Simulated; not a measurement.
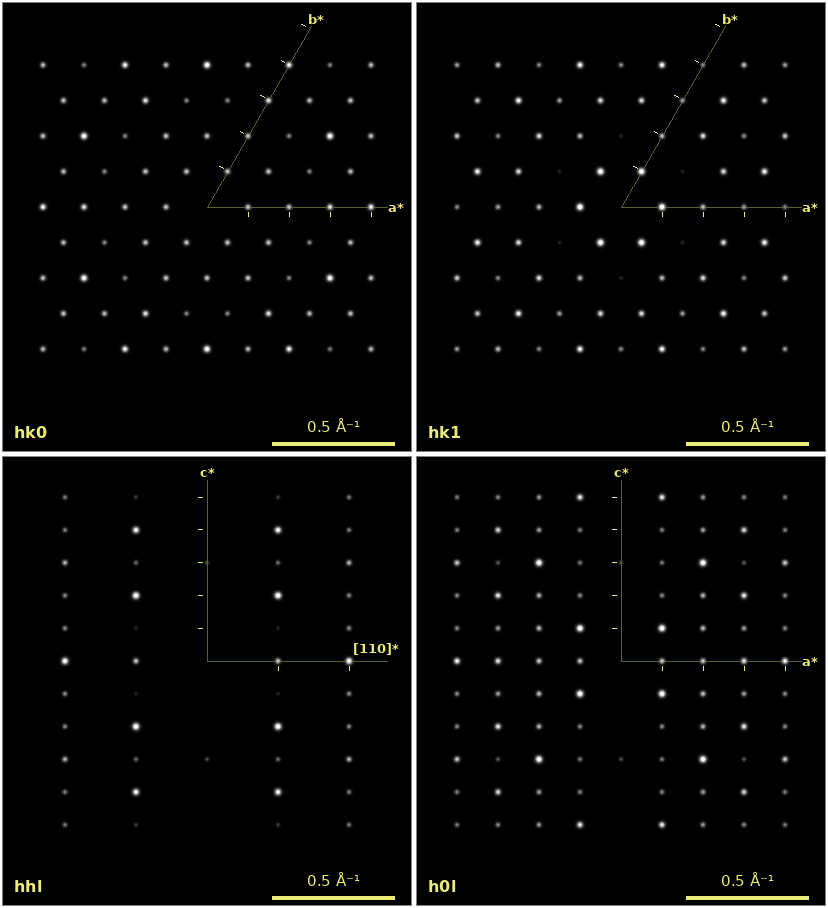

Simulated precession-type sections (X-rays; kinematic intensities, B = 0.5 Å²). The ticks mark integer indices of the conventional cell.

The compound is NiCl2. Structure: the end point of a relaxation with DFT PBE, scalar-relativistic, plane waves, PAW; the starting structure was generated, so it need not be a known form of this composition.

**Read the reciprocal cell and give the direct cell.**

a* = 0.168, b* = 0.168, c* = 0.134 Å⁻¹, γ* = 60°; the cell is hexagonal with a = 6.87 Å, c = 7.45 Å (hexagonal axes).

**Which reflection conditions do the layers show?**

Reflections are present only under these conditions. hkl: no condition; hk0: no condition; h0l: no condition; hhl: no condition; 00l: l = 3n. The lattice is primitive (P).

**Which space groups fit?**

The intensities have Laue symmetry 6/mmm (the hk0 layer shows 6mm, hk1 shows 6mm). With these conditions the candidates are P6_222 (No. 180), P6_422 (No. 181). Diffraction geometry alone does not choose among them; the structure has P6_222.

The PBE cell relaxation behind this (9 atoms in its input) took 2.7 min (wall time) on one thread of Arm Neoverse V2, with a peak memory of 0.67 GiB. The command was `dft run input.yaml --threads 1 --pin off --max-ram 2560MiB --backend cpu --events-out ev --progress --plain --runs-dir out`. The host was shared, and the program was a development build.
